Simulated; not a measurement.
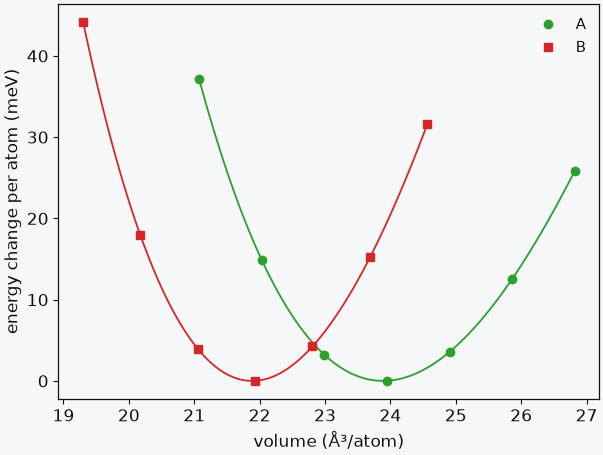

The figure compares two calculations of the energy against volume, each curve from its own zero. The first is for Mg, space group P6/mmm (No. 191).

The cell holds 3 atoms.

Method: plane-wave DFT, scalar-relativistic PAW made under PBE with cores redone for the functional, no dispersion; the given relaxed cell is scaled uniformly, energy at zero smearing counts from the unscaled cell, pressure at the given Fermi-Dirac smearing is positive in compression. Level: LDA, no spin polarisation.

```tsv
setting	value
wave cutoff	420 eV
smearing width	0.1 eV
k mesh	8×8×12
```

In the second, the level changes from LDA to BLYP, each curve being scaled from that level's own relaxed cell. The second calculation uses k mesh 8×8×11.

### Which of A and B is the second calculation, and what did the change do?

A. The equilibrium volume rises from 21.89 to 23.89 Å³/atom (+9.1 %) and the bulk modulus falls from 37.5 to 28.5 GPa (−24 %). As usual, the local density approximation binds more tightly than this gradient-corrected functional.

V0 and the bulk modulus come from third-order Birch–Murnaghan fits.

Cost: 14 timed runs behind this (inputs of 3 atoms) needed 1.3 to 4.1 s of wall time each (median 2.1 s), on 2 threads of Intel Xeon Platinum 8488C (Sapphire Rapids). The hosts were shared, and the program was a development build.
